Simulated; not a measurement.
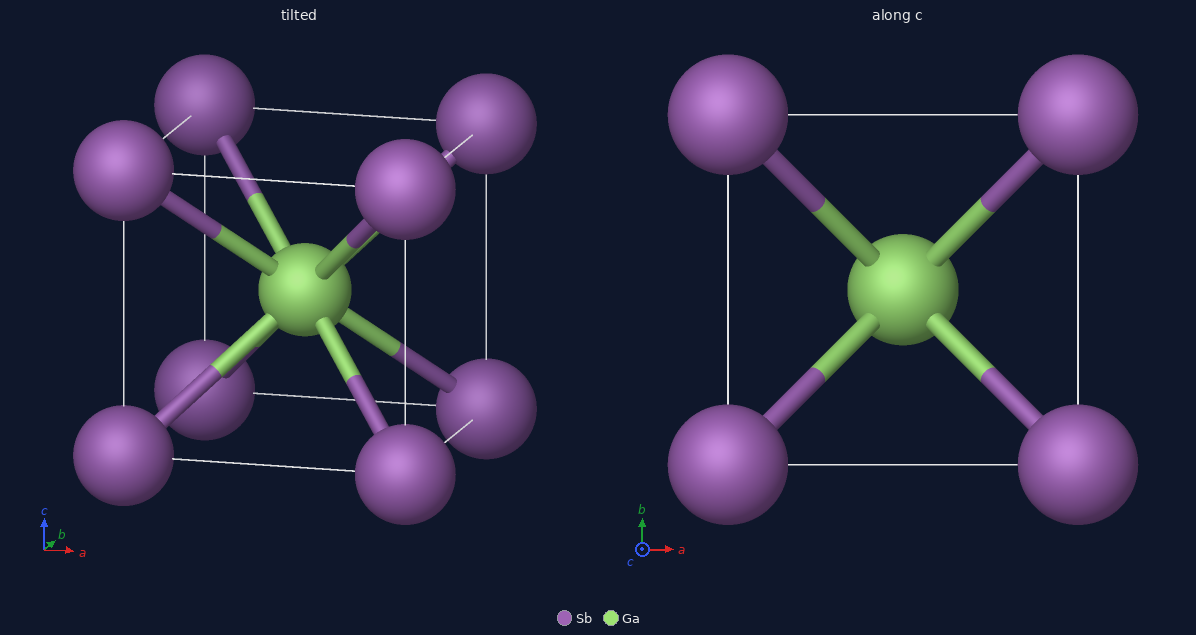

Ball-and-stick representation of a periodic structure, projected slightly off an axis and along the c axis. Atoms at the boundary of the conventional unit cell (the box) are drawn once for each face, edge or corner they touch. Cell: a = 3.38 Å, b = 3.38 Å, c = 3.38 Å, α = 90.00°, β = 90.00°, γ = 90.00°.

Provenance: a generated cell, made by putting these elements into a known structure type (the compound may or may not exist in this form); not relaxed. It was run through an electronic-structure code as a DFT input.

### Notes on the structure:

The stoichiometry is GaSb. It is primitive cubic, space group Pm-3m (No. 221). Prototype: caesium chloride (CsCl, B2) type. Cell content 1 Ga, 1 Sb; Z = 1. Each Sb has eight Ga in a cubic arrangement at about 2.9 Å. Each Ga atom is coordinated by eight Sb in a cubic arrangement at about 2.9 Å. The bonds build a three-dimensional framework.

Method used: unnamed code, DFT, PAW plane waves, HSE06, spin-orbit. It ran with a 420 eV plane-wave basis, a 3×3×3 sampling of the Brillouin zone, Gaussian smearing of 0.14 eV, no moments seeded, so the run stays non-magnetic, spinor wavefunctions.

### What is the electronic character?

A metal: bands cross the Fermi level.

### How are the electrons shared out in a Bader analysis?

Ga +0.12 e; Sb -0.12 e.

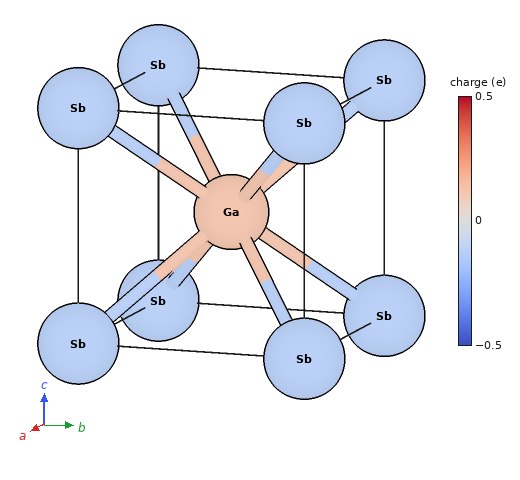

The atoms coloured by those charges. The run's cell of 2 atoms is drawn.

### Is the structure relaxed at this level of theory?

No. All forces vanish to within 0.01 eV/Å. The pressure is 19.6 GPa, so the cell would expand.

Timing: the run behind this (2 atoms in its input) took 32 s of wall time on 2 threads (processor not recorded). The program was a development build.
